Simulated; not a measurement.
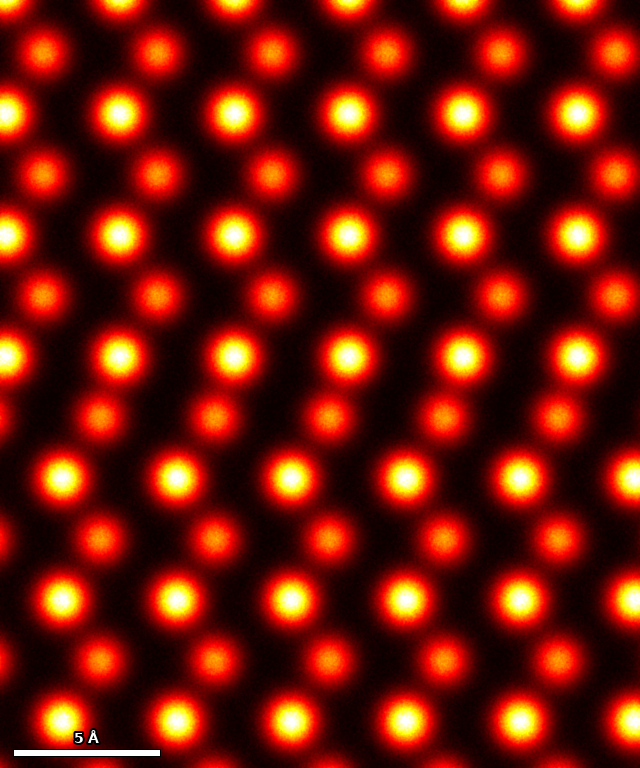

Dark-field STEM-like image of SrTe (P-6m2, No. 187) along [100]. Simulated incoherent Z contrast: every atom adds Z^1.7 spread by a probe of 1.30 Å full width; channelling and multiple scattering are left out. The probe carries 25 % of its weight in a tail 2.5 times as wide. Shot noise was added.

One planar defect was built into the perfect crystal by geometry alone, without relaxation. Host structure: the geometry relaxed at fixed volume with the program, DFT PBEsol, scalar-relativistic, plane waves, PAW; the starting structure was generated, so it need not be a known form of this composition.

### Where does the periodic pattern break, and how?

A planar fault (a stacking fault or antiphase boundary) runs horizontally about 13 Å below the top edge. The part above it is shifted along the boundary by 1/2 of the 3.94 Å repeat of the rows (2.0 Å to the right, the same as to the left); both parts keep the same orientation.

Time and hardware: the PBEsol fixed-volume relaxation behind this (2 atoms in its input) took 11 s on 4 threads (processor not recorded). The program was a development build.
